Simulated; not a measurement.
# What a change does: single-point calculation on Ni

System: Ni (Fm-3m, 1 atom in the cell).
Method of the first run: DFT, revPBE, plane waves, PAW, no spin polarisation.

The structure is a generated one, with these elements put on the sites of a known structure type; it need not be a known phase. Text and figures count atoms from 1; the logs count them from 0 in places.

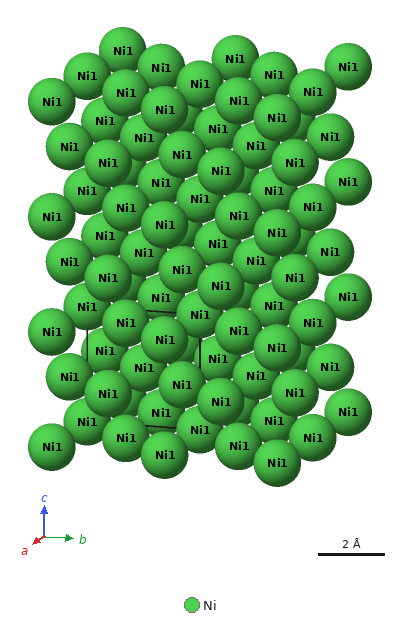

The input geometry (spheres-only view of the cell 4 times as large as that of the calculation, set on its symmetry axes, repeated 2 × 2 × 3, seen slightly off an axis; atoms are numbered from 1 in the order of the input).

Input, the first run:
```yaml
crystal:
  lattice:
    - [0.0, 1.793832, 1.793832]
    - [1.793832, 0.0, 1.793832]
    - [1.793832, 1.793832, 0.0]
  atoms:
    - { symbol: Ni, position: [0.0, 0.0, 0.0] }
  symmetry: { tolerance: 0.0003 }
kpoints:
  mp_grid: { grid: [8, 8, 8], shift: [0, 0, 0] }
magnetization:
  spin_polarized: false
scf:
  occupations: { method: cold, width: 0.041 }
  mixing: { preconditioner: local_kerker }
hamiltonian:
  pseudopotentials: { kind: paw }
  xc: revpbe
basis:
  ecutwfc: 420
output:
  forces: true
  stress: true
  eigenvalues: true
```

Command:
```bash
dft run input.yaml --threads 1 --pin off --max-ram 2560MiB --backend cpu --events-out ev --progress --plain --runs-dir out
```

Hardware: 1 thread of Intel Xeon (Granite Rapids), 64 GiB of memory available, shared host.

Output, shortened to warnings, some set-up lines, iterations and results (the first run):
```
Basis set: ecut = 420 eV, 229 PW (Γ), exchange–correlation on 36×36×36 points (8 copies of the dense FFT grid, shifted against one another)
Symmetry: 48 space group operations
k-points: 29 of 512
Initial density: superposition of atomic densities (neutral atoms: chi_scale 0, normalization atom), corrected by the library's trained network
[...]
SCF iter   1: F=—  HF=-5843.190928 eV  |F-HF|=—  |Δ(HF+E_count)|=         —  Δρ=4.37e-3  dr2=7.22e-4  ethr=1.77e-3  ⟨swp⟩=5.9  Hψ=2027  notcnv=0
SCF iter   2: F=—  HF=-5843.191055 eV  |F-HF|=—  |Δ(HF+E_count)|=   1.26e-4  S|Δr|=    0.00e0  Δρ=4.55e-3  dr2=1.39e-3  ethr=4.01e-6  ⟨swp⟩=2.1  Hψ=947  notcnv=0
SCF iter   3: F=—  HF=-5843.190877 eV  |F-HF|=—  |Δ(HF+E_count)|=   1.78e-4  S|Δr|=    0.00e0  Δρ=1.11e-3  dr2=3.33e-5  ethr=4.01e-6  ⟨swp⟩=2.1  Hψ=527  notcnv=0
SCF iter   4: F=—  HF=-5843.190891 eV  |F-HF|=—  |Δ(HF+E_count)|=   1.37e-5  S|Δr|=    0.00e0  Δρ=5.50e-4  dr2=1.54e-5  ethr=1.85e-7  ⟨swp⟩=1.7  Hψ=415  notcnv=0
SCF iter   5: F=—  HF=-5843.190889 eV  |F-HF|=—  |Δ(HF+E_count)|=   1.56e-6  S|Δr|=    0.00e0  Δρ=6.28e-5  dr2=2.39e-7  ethr=8.57e-8  ⟨swp⟩=2.5  Hψ=520  notcnv=0
SCF iter   6: F=-5843.190889 eV  HF=-5843.190889 eV  |F-HF|=7.88e-8  |Δ(HF+E_count)|=   4.51e-9  S|Δr|=    0.00e0  Δρ=3.85e-5  dr2=9.44e-8  ethr=5.56e-10  ⟨swp⟩=4.9  Hψ=1575  …
SCF 1 converged in 6 iterations: F = -5843.190889 eV  dr2 = 9.44e-8
SCF converged after 6 iterations
Stability not checked: this state was not tested for a lower state beside it, because cold or Methfessel-Paxton smearing, or corrected tetrahedra, fill the levels in a way that the test cannot read (fill_not_monotonic; see scf.lower_state_search)
Free energy (F): -5843.190889 eV
Harris-Foulkes:  -5843.190889 eV  (|F-HF|=7.88e-8)
Internal energy: -5843.189334 eV  (E = F + TS)
E sigma→0 (E₀):  -5843.190371 eV
Entropy (-TS):   -0.001555 eV (-1.555 meV/atom)
Fermi energy:    16.763472 eV
--- Per-component energies (eV) ---
  E_band       = -303.998766
  E_kinetic    = 280.965449
  E_local      = -3535.411742  (includes V_loc(G=0)·N_el)
  E_nonlocal   = 636.326475
  E_hartree    = 1474.452617
  E_xc         = -84.189632
  E_vxc        = -108.423807  (∫ρ·V_xc dr)
  E_paw        = -1634.168720  (= ΣΔE_a)
  E_vpaw       = -526.384874  (= ΣTr[D̂ρ^β])
  E_aug_tail   = 0.000529  (compensation charges beyond the density's cutoff)
  E_ewald      = -2981.132828
  E_core_change = -0.031482  (= ΣΔE_core)
  E_smearing   = -0.001555  (= −TS)
  E_closure    = -0.000000  (closes the sum)
  Σ components = -5843.190889   (vs F -5843.190889, Δ=0.00e0)
--- Forces (eV/Å), atoms counted from 1 ---
  atom   1  Ni     0.00000000     0.00000000    -0.00000000
  max |Σ_I F_I| component: 8.22e-33 eV/Å
--- Stress (GPa, compression-positive) ---
       -7.424420       0.000000      -0.000000
        0.000000      -7.424420       0.000000
        0.000000      -0.000000      -7.424420
  P = ⅓ Tr σ = -7.4244 GPa (-74.244 kbar)
```

For the second run the input was changed thus:
```diff
-  mp_grid: { grid: [8, 8, 8], shift: [0, 0, 0] }
+  mp_grid: { grid: [4, 4, 4], shift: [0, 0, 0] }
-  mixing: { preconditioner: local_kerker }
-  xc: revpbe
+  xc: pbe
```

Predict how the results change.

The total energies belong to different methods, so their difference says nothing on which is more stable or more accurate. The pressure goes from −7.42 to −14.02 GPa. The functional changes from revPBE to PBE. The SCF takes 9 iterations against 6. The irreducible k-points go from 29 to 8.

Output, shortened to warnings, some set-up lines, iterations and results (the second run):
```
Basis set: ecut = 420 eV, 229 PW (Γ), exchange–correlation on 36×36×36 points (8 copies of the dense FFT grid, shifted against one another)
Symmetry: 48 space group operations
k-points: 8 of 64
Initial density: superposition of atomic densities (neutral atoms: chi_scale 0, normalization atom), corrected by the library's trained network
[...]
SCF iter   1: F=—  HF=-5839.671087 eV  |F-HF|=—  |Δ(HF+E_count)|=         —  Δρ=1.65e-2  dr2=1.18e-2  ethr=1.77e-3  ⟨swp⟩=5.9  Hψ=553  notcnv=0
SCF iter   2: F=—  HF=-5839.668533 eV  |F-HF|=—  |Δ(HF+E_count)|=   2.55e-3  S|Δr|=    0.00e0  Δρ=6.00e-3  dr2=8.74e-4  ethr=6.53e-5  ⟨swp⟩=1.9  Hψ=192  notcnv=0
SCF iter   3: F=—  HF=-5839.668299 eV  |F-HF|=—  |Δ(HF+E_count)|=   2.33e-4  S|Δr|=    0.00e0  Δρ=1.73e-3  dr2=1.49e-4  ethr=4.86e-6  ⟨swp⟩=1.0  Hψ=104  notcnv=0
SCF iter   4: F=—  HF=-5839.668251 eV  |F-HF|=—  |Δ(HF+E_count)|=   4.83e-5  S|Δr|=    0.00e0  Δρ=8.93e-4  dr2=6.01e-5  ethr=8.28e-7  ⟨swp⟩=2.0  Hψ=138  notcnv=0
SCF iter   5: F=—  HF=-5839.668263 eV  |F-HF|=—  |Δ(HF+E_count)|=   1.18e-5  S|Δr|=    0.00e0  Δρ=1.01e-3  dr2=7.71e-5  ethr=3.34e-7  ⟨swp⟩=1.0  Hψ=104  notcnv=0
SCF iter   6: F=—  HF=-5839.668237 eV  |F-HF|=—  |Δ(HF+E_count)|=   2.62e-5  S|Δr|=    0.00e0  Δρ=5.55e-4  dr2=2.30e-5  ethr=3.34e-7  ⟨swp⟩=2.0  Hψ=138  notcnv=0
SCF iter   7: F=—  HF=-5839.668230 eV  |F-HF|=—  |Δ(HF+E_count)|=   6.58e-6  S|Δr|=    0.00e0  Δρ=1.81e-4  dr2=2.27e-6  ethr=1.28e-7  ⟨swp⟩=2.0  Hψ=140  notcnv=0
SCF iter   8: F=—  HF=-5839.668230 eV  |F-HF|=—  |Δ(HF+E_count)|=   2.53e-7  S|Δr|=    0.00e0  Δρ=7.61e-5  dr2=4.51e-7  ethr=1.26e-8  ⟨swp⟩=2.0  Hψ=140  notcnv=0
SCF iter   9: F=-5839.668230 eV  HF=-5839.668230 eV  |F-HF|=5.80e-8  |Δ(HF+E_count)|=   8.67e-8  S|Δr|=    0.00e0  Δρ=3.04e-5  dr2=7.46e-8  ethr=5.56e-10  ⟨swp⟩=3.0  Hψ=376  …
SCF 1 converged in 9 iterations: F = -5839.668230 eV  dr2 = 7.46e-8
SCF converged after 9 iterations
Stability not checked: this state was not tested for a lower state beside it, because cold or Methfessel-Paxton smearing, or corrected tetrahedra, fill the levels in a way that the test cannot read (fill_not_monotonic; see scf.lower_state_search)
Free energy (F): -5839.668230 eV
Harris-Foulkes:  -5839.668230 eV  (|F-HF|=5.80e-8)
Internal energy: -5839.667557 eV  (E = F + TS)
E sigma→0 (E₀):  -5839.668006 eV
Entropy (-TS):   -0.000672 eV (-0.672 meV/atom)
Fermi energy:    16.606928 eV
--- Per-component energies (eV) ---
  E_band       = -306.942744
  E_kinetic    = 280.824932
  E_local      = -3532.394702  (includes V_loc(G=0)·N_el)
  E_nonlocal   = 635.437488
  E_hartree    = 1471.499777
  E_xc         = -84.223130
  E_vxc        = -108.565577  (∫ρ·V_xc dr)
  E_paw        = -1629.679610  (= ΣΔE_a)
  E_vpaw       = -525.265583  (= ΣTr[D̂ρ^β])
  E_aug_tail   = 0.000516  (compensation charges beyond the density's cutoff)
  E_ewald      = -2981.132828
  E_smearing   = -0.000672  (= −TS)
  E_closure    = -0.000000  (closes the sum)
  Σ components = -5839.668230   (vs F -5839.668230, Δ=0.00e0)
--- Forces (eV/Å), atoms counted from 1 ---
  atom   1  Ni    -0.00000000     0.00000000    -0.00000000
  max |Σ_I F_I| component: 1.27e-31 eV/Å
--- Stress (GPa, compression-positive) ---
      -14.015217      -0.000000       0.000000
        0.000000     -14.015217      -0.000000
        0.000000      -0.000000     -14.015217
  P = ⅓ Tr σ = -14.0152 GPa (-140.152 kbar)
```

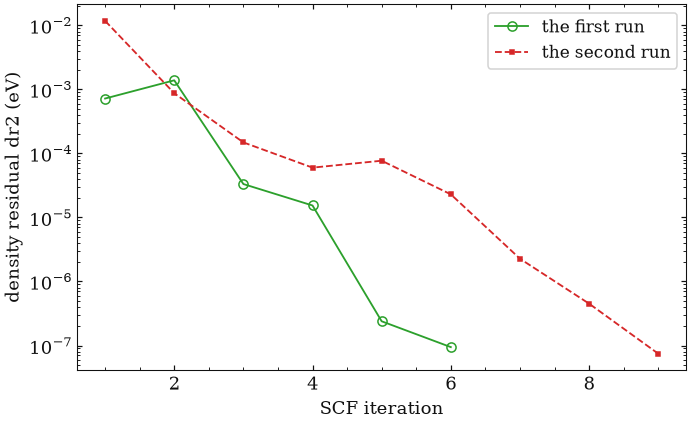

Convergence of the two runs: density residual dr2 against the SCF iteration. The first run takes 6 iterations in all, and the second run takes 9.

The two runs side by side:

```csv
quantity,the first run,the second run
outcome,converged,converged
free energy per atom (eV),−5843.1909,−5839.6682
"energy per atom, smearing taken to zero (eV)",−5843.1904,−5839.6680
pressure (GPa),−7.42,−14.02
largest force (eV/Å),0.000,0.000
SCF iterations,6,9
irreducible k-points,29,8
plane waves at Γ,229,229
```

For both runs: The run has no spin polarisation, so a magnetic state may lie lower. For the first run: The cell is under a tension of 7.4 GPa at this level, so it is not at its volume of zero pressure. For the second run: These settings are looser than, or depart from, a standard set-up, so the numbers are not reference values for this system.

Timing: of two timed runs behind this, the shorter needed 0.26 s of wall time and the longer 0.36 s, on one thread of Intel Xeon 6975P-C (Granite Rapids). The machines were shared with other jobs. The program was a development build.
